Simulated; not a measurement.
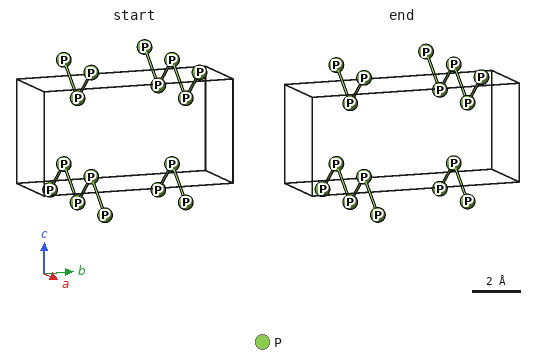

The structure of crystalline P (built on the iodine_64 type) before (left) and after (right) a relaxation, at one scale.

A ball-and-stick model of the conventional cell (2 times the calculation's cell), seen slightly off an axis. Lengths and directions refer to the drawn axes.

Case: iodine type (Cmce, No. 64).

Level of theory: DFT PBE, scalar-relativistic, plane waves, PAW. Settings: plane-wave cutoff 420 eV; k-point mesh 18 × 18 × 12; occupations gaussian; smearing width 0.1 eV; no spin polarisation; cell and atoms relaxed; force threshold 0.01 eV/Å; at most 80 steps.

What changed between the two?

The run was cut off at its time limit before the program reported convergence, but its last step already meets the force threshold: the largest component is 0.0027 eV/Å against 0.01 eV/Å. The pressure is within 0.01 GPa of its target. The largest moves relative to the cell, 0.031 Å, are those of P atoms. The volume changes by +4.7 %, with a 3.219 → 3.244 Å (+0.8 %), b 8.498 → 9.315 Å (+9.6 %), c 4.447 → 4.217 Å (−5.2 %). The space group stays Cmme (No. 67). Over 8 accepted moves (10 points after the start) the energy falls by 9.4 meV per cell of the calculation. The largest force component goes from 0.063 to 0.0027 eV/Å. Pressure: 0.25 GPa at the start and 0.00 GPa at the end. The line search rejected the trial step at point 3 of the run, counted from 0. The SCF was repeated once at an unchanged geometry on a basis and grid sized afresh for the cell, which shifted the energy by 1.0 meV per cell of the calculation at most. The run took of the order of 4 core-minutes on a shared host.
